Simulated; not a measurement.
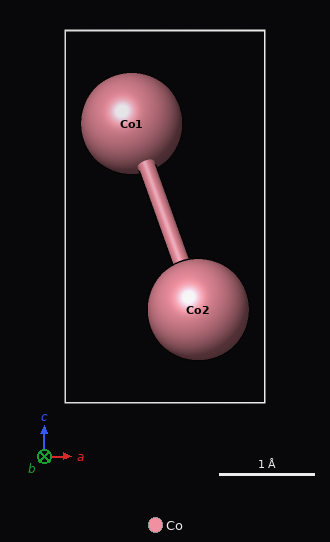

**Figure 1.** The structure as given in the input (ball-and-stick view of the cell of the calculation, along the b axis; atoms are numbered from 1 in the order of the input).

# What a change does: single-point calculation on Co

System: Co (P6₃/mmc, 2 atoms in the cell).
Method of run 1: DFT LDA, scalar-relativistic, plane waves, PAW, spin-polarised.

Text and figures count atoms from 1; the logs count them from 0 in places.

Input file, run 1:
```yaml
crystal:
  lattice:
    - [2.4294441922, 0.0, 0.0]
    - [-1.2147220961, 2.1039603875, 0.0]
    - [0.0, 0.0, 3.9179299248]
  atoms:
    - { symbol: Co, position: [0.3333333333, 0.6666666667, 0.75], spin: 1.5 }
    - { symbol: Co, position: [0.6666666667, 0.3333333333, 0.25], spin: -1.5 }
basis:
  ecutwfc: 420
  ecutrho_ratio: 4
kpoints:
  mp_grid: { grid: [20, 20, 12] }
hamiltonian:
  xc: lda
scf:
  occupations: { method: gaussian, width: 0.05 }
output:
  forces: true
  stress: true
  eigenvalues: true
  populations: true
magnetization:
  spin_polarized: true
```

Hardware: 4 threads of an x86-64 CPU, shared host.

Output, shortened to warnings, some set-up lines, iterations and results (run 1):
```
WARN: the starting moments were not kept: 1 of 2 ended reversed and 1 kept their direction, counting a site from 0.1 μB. The largest reversed, site 0 (counted from 0, in the order of the report's site_moments_mub), started with +1.5 μB and closes at -1.6e0 μB in its sphere. The starting moments cancel, and the net magnetisation is 3.1e0 μB in size, over 0.1 of its absolute magnetisation of 3.2e0 …
Basis set: ecut = 420 eV, 391 PW (Γ)
Symmetry: 12 space group operations
k-points: 308 of 4800 (time reversal used)
Initial density: superposition of atomic densities (chi_scale 0.1, normalization cell)
[...]
SCF iter   1: F=—  HF=-10125.355956 eV  |F-HF|=—  |Δ(HF+E_count)|=         —  Δρ=1.80e-1 (↑1.80e-1 ↓1.80e-1)  dr2=4.16e0  dr2_m=4.23e0  M=-0.000 μB ∫|m|=0.815 μB  β_m=0.30  …
SCF iter   2: F=—  HF=-10123.637779 eV  |F-HF|=—  |Δ(HF+E_count)|=    1.72e0  Δρ=8.70e-2 (↑8.70e-2 ↓8.70e-2)  dr2=2.68e-1  dr2_m=1.30e0  M=-0.000 μB ∫|m|=1.080 μB  β_m=0.42  …
SCF iter   3: F=—  HF=-10124.715305 eV  |F-HF|=—  |Δ(HF+E_count)|=    1.08e0  Δρ=6.66e-2 (↑6.66e-2 ↓6.66e-2)  dr2=6.27e-2  dr2_m=7.92e-1  M=-0.001 μB ∫|m|=0.739 μB  β_m=0.40  …
SCF iter   4: F=—  HF=-10125.243754 eV  |F-HF|=—  |Δ(HF+E_count)|=   5.28e-1  Δρ=3.04e-2 (↑3.04e-2 ↓3.02e-2)  dr2=1.22e-3  dr2_m=1.67e-1  M=-0.004 μB ∫|m|=0.333 μB  β_m=0.67  …
SCF iter   5: F=—  HF=-10126.347556 eV  |F-HF|=—  |Δ(HF+E_count)|=         —  Δρ=2.43e-1 (↑2.42e-1 ↓2.43e-1)  dr2=1.76e-3  dr2_m=1.08e1  M=-2.834 μB ∫|m|=2.916 μB  β_m=0.67  …
[... 6 lines ...]
SCF iter  12: F=—  HF=-10125.536442 eV  |F-HF|=—  |Δ(HF+E_count)|=   3.60e-6  Δρ=4.74e-5 (↑4.74e-5 ↓3.69e-5)  dr2=5.87e-7  dr2_m=2.05e-7  M=-3.043 μB ∫|m|=3.231 μB  β_m=0.80  …
SCF iter  13: F=—  HF=-10125.536442 eV  |F-HF|=—  |Δ(HF+E_count)|=   8.76e-8  Δρ=2.14e-5 (↑2.14e-5 ↓9.60e-6)  dr2=1.04e-7  dr2_m=7.83e-9  M=-3.043 μB ∫|m|=3.232 μB  β_m=0.74  …
SCF iter  14: F=—  HF=-10125.536442 eV  |F-HF|=—  |Δ(HF+E_count)|=   1.45e-8  Δρ=3.40e-6 (↑1.83e-6 ↓3.40e-6)  dr2=3.56e-10  dr2_m=1.21e-9  M=-3.043 μB ∫|m|=3.232 μB  β_m=0.84 …
SCF iter  15: F=-10125.536442 eV  HF=-10125.536442 eV  |F-HF|=8.52e-9  |Δ(HF+E_count)|=  2.24e-10  Δρ=5.59e-6 (↑5.59e-6 ↓1.90e-6)  dr2=9.31e-9  dr2_m=7.31e-10  M=-3.043 μB …
SCF 1 converged in 15 iterations: F = -10125.536442 eV  dr2 = 9.31e-9
WARN: the starting moments were not kept: 1 of 2 ended reversed and 1 kept their direction, counting a site from 0.1 μB. The largest reversed, site 0 (counted from 0, in the order of the report's site_moments_mub), started with +1.5 μB and closes at -1.6e0 μB in its sphere. The starting moments …
SCF converged after 15 iterations
Magnetization: -3.0425 μB (15.4787 up, 18.5213 down)
Absolute magnetization: 3.2324 μB (∫|ρ↑−ρ↓|, with the PAW one-centre terms)
Spin contamination: 0.0305 ħ² per cell (⟨S²⟩ above its minimum at these occupations)
Per-site moments (μB) at R_I (Å): [(-1.5652871132454174, 0.9938548201361995), (-1.5652680346851926, 0.9938548201361995)]
Free energy (F): -10125.536442 eV
Harris-Foulkes:  -10125.536442 eV  (|F-HF|=8.52e-9)
Internal energy: -10125.534742 eV  (E = F + TS)
E sigma→0 (E₀):  -10125.535592 eV
Entropy (-TS):   -0.001700 eV (-0.850 meV/atom)
Fermi energy:    20.079304 eV
--- Per-component energies (eV) ---
  E_band       = -434.430613
  E_kinetic    = 912.850611
  E_local      = -5443.366163  (includes V_loc(G=0)·N_el)
  E_nonlocal   = 918.570031
  E_hartree    = 2284.042516
  E_xc         = -317.050770
  E_vxc        = -411.625839  (∫ρ·V_xc dr)
  E_paw        = -2905.241772  (= ΣΔE_a)
  E_vpaw       = -978.942894  (= ΣTr[D̂ρ^β])
  E_aug_tail   = 0.000067  (compensation charges beyond the density's cutoff)
  E_ewald      = -5576.175764
  E_core_change = 0.836501  (= ΣΔE_core)
  E_smearing   = -0.001700  (= −TS)
  E_closure    = 0.000000  (closes the sum)
  Σ components = -10125.536442   (vs F -10125.536442, Δ=0.00e0)
--- Forces (eV/Å), atoms counted from 1 ---
  atom   1  Co    -0.00000000     0.00000000     0.00000000
  atom   2  Co     0.00000000    -0.00000000     0.00000000
  max |Σ_I F_I| component: 1.85e-17 eV/Å
--- Stress (GPa, compression-positive) ---
        0.005421      -0.000000       0.000000
       -0.000000       0.005421       0.000000
[...]
```

The input of run 2 differs as follows (lines with − go, lines with + come):
```diff
-    - { symbol: Co, position: [0.3333333333, 0.6666666667, 0.75], spin: 1.5 }
-    - { symbol: Co, position: [0.6666666667, 0.3333333333, 0.25], spin: -1.5 }
+    - { symbol: Co, position: [0.3333333333, 0.6666666667, 0.75] }
+    - { symbol: Co, position: [0.6666666667, 0.3333333333, 0.25] }
-  populations: true
-magnetization:
-  spin_polarized: true
```

How does run 2 compare with run 1?

With the same functional and potentials, run 2 lies 124.9 meV per atom higher. The pressure goes from 0.01 to −11.83 GPa. The SCF takes 6 iterations against 15. The two runs start from different initial densities, which also moves the count.

Output, shortened to warnings, some set-up lines, iterations and results (run 2):
```
Basis set: ecut = 420 eV, 391 PW (Γ)
Symmetry: 24 space group operations
k-points: 308 of 4800
Initial density: superposition of atomic densities (neutral atoms: chi_scale 0, normalization atom), corrected by the library's trained network
[...]
SCF iter   1: F=—  HF=-10125.297234 eV  |F-HF|=—  |Δ(HF+E_count)|=         —  Δρ=2.51e-2  dr2=5.39e-2  ethr=1.77e-3  ⟨swp⟩=4.9  Hψ=24437  notcnv=0
SCF iter   2: F=—  HF=-10125.287806 eV  |F-HF|=—  |Δ(HF+E_count)|=   9.43e-3  Δρ=8.95e-3  dr2=6.64e-3  ethr=1.58e-4  ⟨swp⟩=2.9  Hψ=12603  notcnv=0  defer=38
SCF iter   3: F=—  HF=-10125.286751 eV  |F-HF|=—  |Δ(HF+E_count)|=   1.05e-3  Δρ=1.09e-3  dr2=8.08e-5  ethr=1.95e-5  ⟨swp⟩=2.0  Hψ=9544  notcnv=0  defer=38
SCF iter   4: F=—  HF=-10125.286737 eV  |F-HF|=—  |Δ(HF+E_count)|=   1.33e-5  Δρ=1.92e-4  dr2=1.74e-6  ethr=2.38e-7  ⟨swp⟩=2.1  Hψ=11270  notcnv=0  defer=38
SCF iter   5: F=—  HF=-10125.286738 eV  |F-HF|=—  |Δ(HF+E_count)|=   5.10e-7  Δρ=7.23e-5  dr2=2.32e-7  ethr=5.11e-9  ⟨swp⟩=2.2  Hψ=10080  notcnv=0  defer=38
SCF iter   6: F=-10125.286738 eV  HF=-10125.286738 eV  |F-HF|=1.50e-8  |Δ(HF+E_count)|=   1.08e-7  Δρ=1.87e-5  dr2=1.71e-8  ethr=2.94e-10  ⟨swp⟩=5.2  Hψ=27310  notcnv=0
SCF 1 converged in 6 iterations: F = -10125.286738 eV  dr2 = 1.71e-8
SCF converged after 6 iterations
Free energy (F): -10125.286738 eV
Harris-Foulkes:  -10125.286738 eV  (|F-HF|=1.50e-8)
Internal energy: -10125.280756 eV  (E = F + TS)
E sigma→0 (E₀):  -10125.283747 eV
Entropy (-TS):   -0.005982 eV (-2.991 meV/atom)
Fermi energy:    20.143285 eV
--- Per-component energies (eV) ---
  E_band       = -436.585890
  E_kinetic    = 913.332185
  E_local      = -5439.230681  (includes V_loc(G=0)·N_el)
  E_nonlocal   = 915.458387
  E_hartree    = 2280.705688
  E_xc         = -317.268684
  E_vxc        = -411.902786  (∫ρ·V_xc dr)
  E_paw        = -2902.938456  (= ΣΔE_a)
  E_vpaw       = -975.663137  (= ΣTr[D̂ρ^β])
  E_aug_tail   = 0.000067  (compensation charges beyond the density's cutoff)
  E_ewald      = -5576.175764
  E_core_change = 0.836501  (= ΣΔE_core)
  E_smearing   = -0.005982  (= −TS)
  E_closure    = -0.000000  (closes the sum)
  Σ components = -10125.286738   (vs F -10125.286738, Δ=0.00e0)
--- Forces (eV/Å), atoms counted from 1 ---
  atom   1  Co    -0.00000000     0.00000000     0.00000000
  atom   2  Co    -0.00000000    -0.00000000     0.00000000
  max |Σ_I F_I| component: 1.39e-17 eV/Å
--- Stress (GPa, compression-positive) ---
      -11.770963      -0.000000       0.000000
       -0.000000     -11.770963       0.000000
        0.000000       0.000000     -11.944014
  P = ⅓ Tr σ = -11.8286 GPa (-118.286 kbar)
```

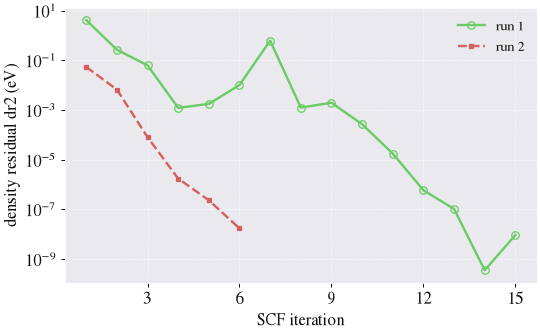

**Figure 2.** Convergence of the two runs: density residual dr2 against the SCF iteration. Run 1 takes 15 iterations in all, and run 2 takes 6.

The two runs side by side:

| quantity | run 1 | run 2 |
| --- | --- | --- |
| outcome | converged | converged |
| free energy per atom (eV) | −5062.7682 | −5062.6434 |
| energy per atom, smearing taken to zero (eV) | −5062.7678 | −5062.6419 |
| net moment of the cell (μB) | −3.04 | – |
| absolute moment of the cell (μB) | 3.23 | – |
| pressure (GPa) | 0.01 | −11.83 |
| largest force (eV/Å) | 0.000 | 0.000 |
| SCF iterations | 15 | 6 |
| irreducible k-points | 308 | 308 |
| plane waves at Γ | 391 | 391 |
| wall time (shared host) | 12 s | 1.4 s |

For run 1: Warnings: starting moments were lost or changed. For run 2: The run has no spin polarisation, so a magnetic state may lie lower. The cell is under a tension of 11.8 GPa at this level, so it is not at its volume of zero pressure.
